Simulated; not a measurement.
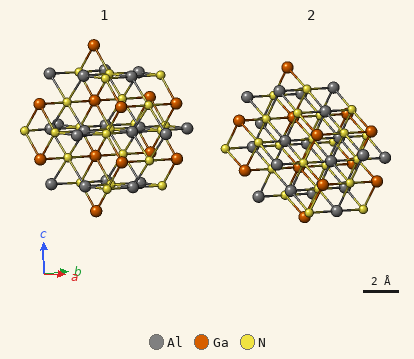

Two geometries of a crystal of Al2GaN3 (built on the Li2HfO3-12 type type), drawn at one scale. One is the start of a relaxation, the other its converged end. The picture is a ball-and-stick view of the atoms within 5.0 Å of the atom that moves most (axes of the conventional cell (2 times the calculation's cell)), seen from a free direction. Lengths and directions refer to the drawn axes.

Computed with DFT, PBEsol, plane waves, PAW. Set-up: plane-wave cutoff 420 eV; k-point mesh 6 × 6 × 6; occupations fermi dirac; smearing width 0.03 eV; no spin polarisation; cell and atoms relaxed; force threshold 0.01 eV/Å; at most 120 steps.

### Which geometry has the lower energy?

Structure 2 is the relaxed one. After 15 accepted moves (18 points after the start) the energy has fallen by 276 meV per atom. The largest force component goes from 2 to 0.00028 eV/Å. The pressure goes from −17.50 to 0.00 GPa. The line search rejected the trial step at point 10 of the run, counted from 0. The SCF was repeated twice at an unchanged geometry on a basis and grid sized afresh for the cell, which shifted the energy by 0.5 meV per atom at most. The largest moves relative to the cell, 0.47 Å, are those of N atoms. Largest moves by element: N 0.47 Å, Al 0.44 Å. Ga stays in place. The volume changes by −19.3 %, with a 9.622 → 9.187 Å (−4.5 %), b 4.184 → 4.106 Å (−1.9 %), c 3.201 → 2.905 Å (−9.3 %), β 91.2° → 108.4°. Among the contacts that change: Al–N 3.670 → 2.019 Å, Al–N 2.206 → 2.055 Å, Al–N 1.956 → 2.019 Å, Al–N 2.098 → 2.054 Å. New near contacts form: Al–N (3.67 → 2.02 Å). Bond angles that change, for instance: Al–N–Ga 132.9° → 178.0°, N–Al–N 135.9° → 179.0°, N–Al–N 130.7° → 89.0°. The space group (tolerance 0.01 Å) goes from C2/m (No. 12) to Immm (No. 71). The run took 53 s on 2 threads of Arm Neoverse V2, on a shared host, peak memory 0.39 GiB.
